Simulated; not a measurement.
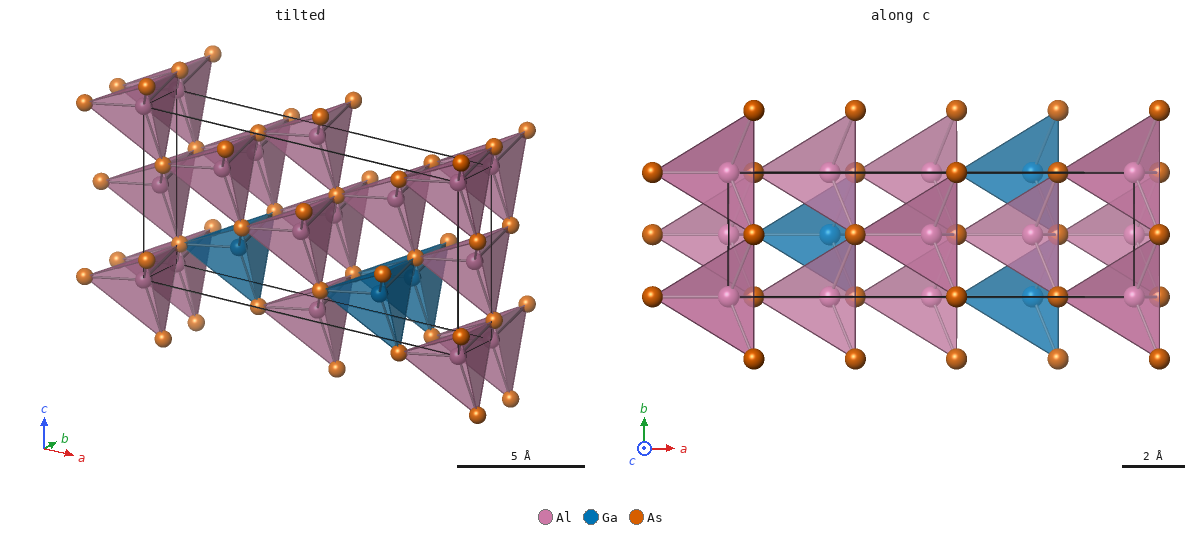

The image is a polyhedral drawing of a crystal, viewed slightly off an axis and along the c axis. The lines enclose the conventional unit cell; boundary atoms appear with their images. Some neighbours outside the box are added.

Al3GaAs4, space group Cm (No. 8), a = 13.310 Å, b = 4.016 Å, c = 6.948 Å, α = 90.00°, β = 100.06°, γ = 90.00°. The model was built from a structure type filled with these elements by a generator (whether the compound takes this form wasn't checked). Earlier steps of the study may have refined or changed the cell and positions. It went into a calculation with the program.

This one geometry was computed with an electronic-structure code (DFT, plane waves, PAW) at five levels of theory: PBE with spin-orbit coupling, PBE0, PBE, HSE06 and r2SCAN. It was relaxed beforehand with r2SCAN.

Which level gives the highest pressure at this volume, and what does that say about its equilibrium volume?

Highest: PBE with spin-orbit coupling (2.1 GPa) and PBE (2.1 GPa), which points to the largest equilibrium volume. Lowest, with the smallest volume: PBE0 (0.1 GPa), HSE06 (0.3 GPa) and r2SCAN (0.0 GPa). Levels within 0.5 GPa of each other can't be told apart.

How does the band gap change with the level of theory?

PBE with spin-orbit coupling: a gap of 1.29 eV, direct; PBE: a gap of 1.39 eV, direct; r2SCAN: a gap of 1.78 eV, indirect; HSE06: a gap of 2.07 eV, indirect; PBE0: a gap of 2.72 eV, indirect.

Collect the results in a table.

| level | cutoff (eV) | k-mesh of the run's cell | gap (eV) | pressure (GPa) |
| --- | --- | --- | --- | --- |
| PBE with spin-orbit coupling | 420 | 6×6×4 | 1.29 | 2.1 |
| PBE0 | 420 | 4×4×2 | 2.72 | 0.1 |
| PBE | 420 | 6×6×4 | 1.39 | 2.1 |
| HSE06 | 420 | 4×4×2 | 2.07 | 0.3 |
| r2SCAN | 500 | 6×6×4 | 1.78 | 0.0 |

Gaps are taken on the k-mesh, the band path or extra points of each run.

Timing: 5 timed runs behind this (inputs of 8 atoms) took 43 s to 14 min of wall time each (median 3.3 min), on 4 threads of Intel Xeon at 2.5 GHz (Skylake/Cascade Lake). For example: PBE band structure, 43 s; r2SCAN single point, 59 s; PBE0 single point, 8.9 min; HSE06 single point, 14 min. Launch command: `dft run input.yaml --threads 4 --pin off --max-ram 6451MiB --backend cpu --events-out ev --progress --plain --runs-dir out`. This isn't a like-for-like benchmark. The hosts were shared, and the program was a development build.
